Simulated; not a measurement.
## Electronic structure of ZnCdTe$_{2}$ in real space

Input

```
crystal:
  lattice:
    - [4.4614844985, 0.0, 0.0]
    - [-2.2307422492, 3.8637589143, 0.0]
    - [0.0, 0.0, 7.3920711642]
  atoms:
    - { symbol: Zn, position: [0.3333333333, 0.6666666667, -0.0011183048] }
    - { symbol: Cd, position: [0.6666666667, 0.3333333333, 0.5055604899] }
    - { symbol: Te, position: [0.3333333333, 0.6666666667, 0.3575480498] }
    - { symbol: Te, position: [0.6666666667, 0.3333333333, 0.8880097651] }
kpoints:
  mp_grid: { grid: [6, 6, 2] }
hamiltonian:
  xc: hse06
scf:
  occupations: { method: fixed }
  n_extra_bands: 5
output:
  forces: true
  stress: true
  eigenvalues: true
  write_density: true
  write_potential: true
  elf: true
  volumetric_format: npy
```

Command:

```sh
dft run input.yaml --threads 4 --pin off --max-ram 3686MiB --backend cpu --events-out ev --progress --plain --runs-dir out
```

Below, planes, directions and counts refer to the conventional cell (a = 4.46 Å, b = 4.46 Å, c = 7.39 Å, α = 90.00°, β = 90.00°, γ = 120.00°).

Space group P3m1; started from the ordered alloy on wurtzite lattice prototype, which need not be the ambient phase.

Computed with DFT, HSE06, plane waves, PAW.

Core electrons are frozen (PAW), and the valence fields are smoothed inside the atomic spheres.

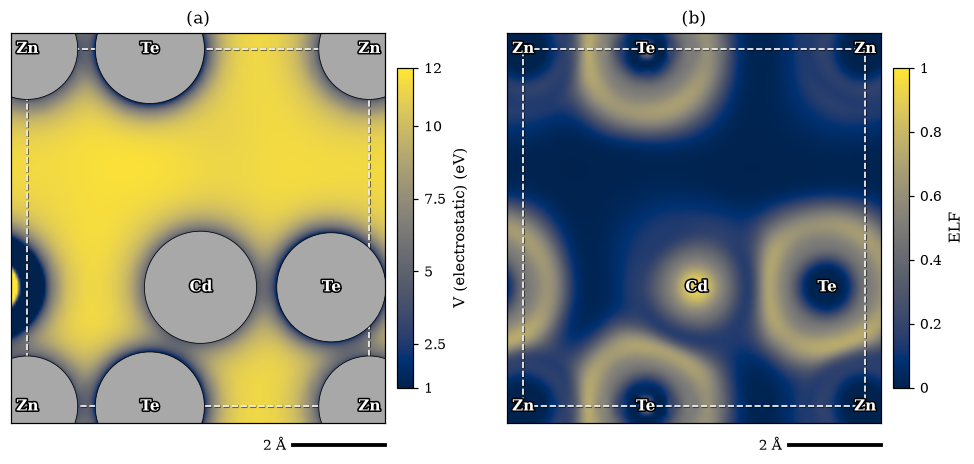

Figure 1. (a) electrostatic potential (local pseudopotential plus Hartree) felt by an electron; (b) ELF on the (110) plane of the conventional cell. Grey discs cover the atomic cores in the potential map.

Q: Interpret the plot.

A: Atoms in the plane: Zn, Cd and Te.
Zn–Te (2.65 Å): the ELF peaks at about 0.75 between the atoms.
Cd–Te (2.80 Å): the ELF is about 0.50 at the midpoint.
Zn–Te (2.70 Å): the ELF peaks at about 0.75 between the atoms.
The features right at Cd lie inside the PAW spheres, where the map follows smoothed inner orbitals and isn't to be read closely.
Outside the cores the potential energy rises away from the atoms and is highest about 2.6 Å from the nearest atoms; its zero is arbitrary.

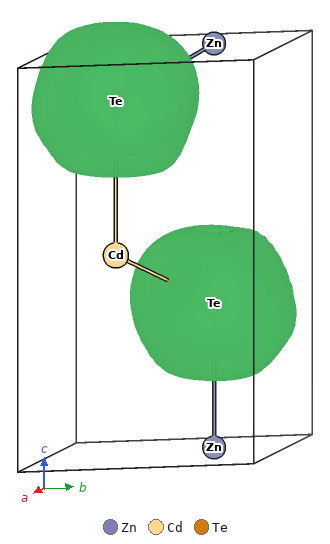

Figure 2. Isosurface of the electron localisation function at 0.6 (green), seen slightly off an axis. Core shells and regions of very low density are left out. Sticks mark near contacts.

Q: Describe the localisation domains.

A: At this value the surface marks out two regions wrapped around Te (the valence shell of each), counted in one cell of 4 atoms. Regions shared between cells count once.

Q: Does the calculation make it a metal, or give it a gap?

A: It is gapped, with a Kohn–Sham gap of 1.6 eV at the computed k-points, an upper bound to the gap of this method.

Time and hardware: the HSE06 single point behind this (4 atoms in its input) took 87 s of wall time on 4 threads of Arm Neoverse N1, with a peak memory of 2.6 GiB. The host was shared with other jobs. The program was a development build.
